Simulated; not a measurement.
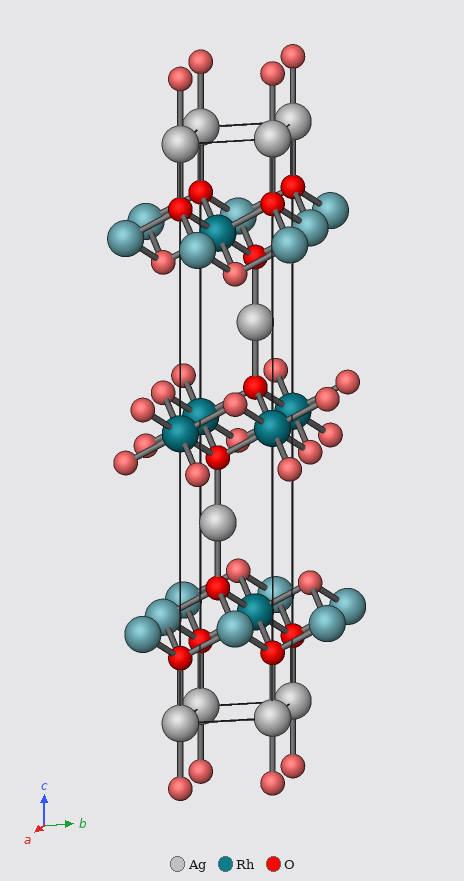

We look at a ball-and-stick model of the crystal slightly off an axis. Thin lines show the conventional unit cell, with boundary atoms drawn in all their periodic places. Periodic images bonded to atoms of the box are shown as well, in fainter colours.

AgRhO$_{2}$, delafossite (3R) type, space group R-3m (No. 166), a = 3.074 Å, b = 3.074 Å, c = 18.686 Å, α = 90.00°, β = 90.00°, γ = 120.00°. The structure comes from a structure type filled with these elements by a generator (whether the compound takes this form wasn't checked). Earlier steps of the study, as a rule a relaxation of our own, may have changed the cell and positions, so they can lie some per cent off the listed ones. An electronic-structure calculation with the program was run on it.

This one geometry was computed with an electronic-structure code (DFT, plane waves, PAW) at six levels of theory: HSE06, r2SCAN0, dielectric-dependent PBE0 (fraction 1/eps_inf of PBE), PBE with spin-orbit coupling, LC-wPBE and PBE. It was relaxed beforehand with r2SCAN.

Q: Which level gives the highest pressure at this volume, and what does that say about its equilibrium volume?

A: Highest: PBE with spin-orbit coupling (4.6 GPa) and PBE (4.5 GPa), which points to the largest equilibrium volume. Lowest, with the smallest volume: r2SCAN0 (-3.6 GPa) and LC-wPBE (-3.6 GPa). Levels within 0.5 GPa of each other can't be told apart.

Q: How does the band gap change with the level of theory?

A: PBE with spin-orbit coupling: a gap of 0.48 eV, indirect; PBE: a gap of 0.49 eV, indirect; dielectric-dependent PBE0 (fraction 1/eps_inf of PBE): a gap of 1.13 eV, indirect; HSE06: a gap of 2.11 eV, indirect; r2SCAN0: a gap of 3.17 eV, indirect; LC-wPBE: a gap of 7.61 eV, indirect.

Q: Collect the results in a table.

A:
| level | cutoff (eV) | k-mesh of the run's cell | gap (eV) | pressure (GPa) |
| --- | --- | --- | --- | --- |
| HSE06 | 420 | 6×6×6 | 2.11 | -1.5 |
| r2SCAN0 | 500 | 6×6×6 | 3.17 | -3.6 |
| dielectric-dependent PBE0 (fraction 1/eps_inf of PBE) | 420 | 6×6×6 | 1.13 | 2.6 |
| PBE with spin-orbit coupling | 420 | 10×10×10 | 0.48 | 4.6 |
| LC-wPBE | 420 | 6×6×6 | 7.61 | -3.6 |
| PBE | 420 | 10×10×10 | 0.49 | 4.5 |

Gaps are taken on the k-mesh, the band path or extra points of each run.

Time and hardware: 6 timed runs behind this (inputs of 4 atoms) took 6.2 s to 4.6 min of wall time each (median 2.5 min), on 2 threads of Arm Neoverse V1. Of these: PBE band structure, 6.2 s; LC-wPBE single point, 86 s; HSE06 single point, 3.5 min; r2SCAN0 single point, 4.1 min. Launch command: `dft run input.yaml --threads 2 --pin off --max-ram 2211MiB --backend cpu --events-out ev --progress --plain --runs-dir out`. This isn't a like-for-like benchmark. The hosts were shared with other jobs. The program was a development build.
